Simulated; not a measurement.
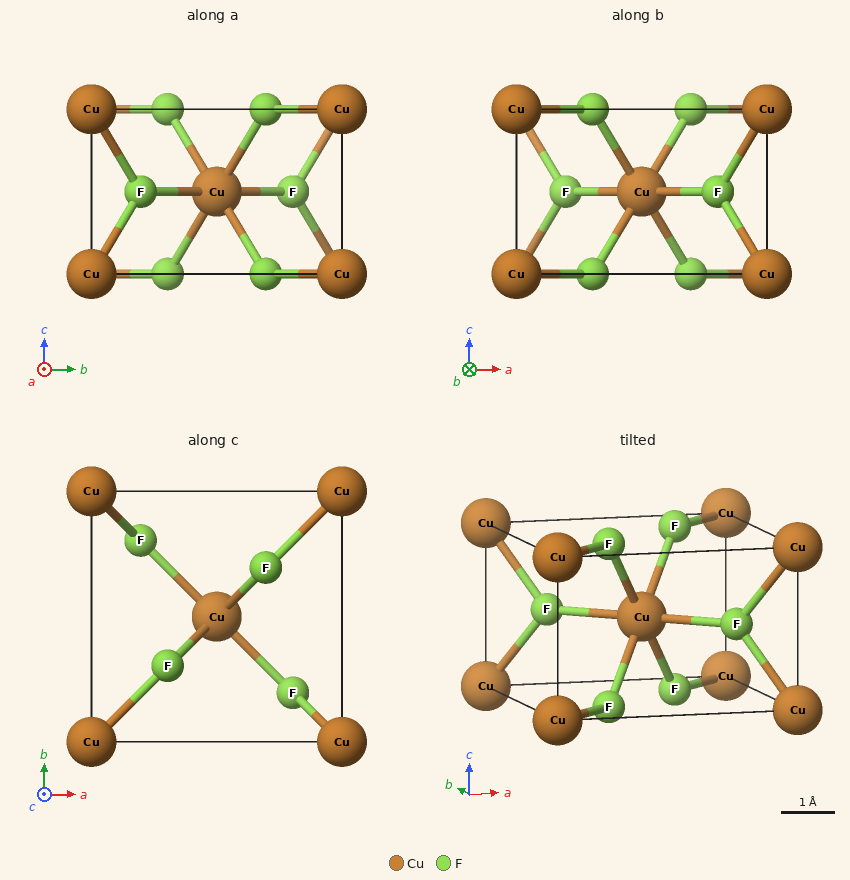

The figure gives a ball-and-stick picture of the atoms, viewed along the a axis, along the b axis, along the c axis and slightly off an axis. The edges of the conventional unit cell are marked.

Lattice parameters: a = 4.8003 Å, b = 4.8003 Å, c = 3.1555 Å, α = 90.000°, β = 90.000°, γ = 90.000°.

Question: Express the structure as a CIF in P1 with every atom of the cell, with free fractional coordinates to two decimals.

Answer:
```cif
data_structure
_symmetry_space_group_name_H-M 'P 1'
_symmetry_Int_Tables_number 1
_cell_length_a 4.8003
_cell_length_b 4.8003
_cell_length_c 3.1555
_cell_angle_alpha 90.000
_cell_angle_beta 90.000
_cell_angle_gamma 90.000
_cell_volume 72.71
loop_
_atom_site_label
_atom_site_type_symbol
_atom_site_fract_x
_atom_site_fract_y
_atom_site_fract_z
_atom_site_occupancy
Cu1 Cu 0.00 0.00 0.00 1
Cu2 Cu 0.50 0.50 0.50 1
F1 F 0.30 0.30 0.00 1
F2 F 0.70 0.70 0.00 1
F3 F 0.80 0.20 0.50 1
F4 F 0.20 0.80 0.50 1
```

Shown is a generated cell, made by putting these elements into a known structure type (the compound may or may not exist in this form), as it stood before any relaxation. It went into a calculation with the program.

At this level of theory the cell isn't at rest (stretched, at -7 GPa and force components up to 0.7 eV/Å), so its distances can differ from those at equilibrium, the more so the softer the solid.

The run behind this (6 atoms in its input) took 10 min of wall time on one thread (processor not recorded). The program was a development build.
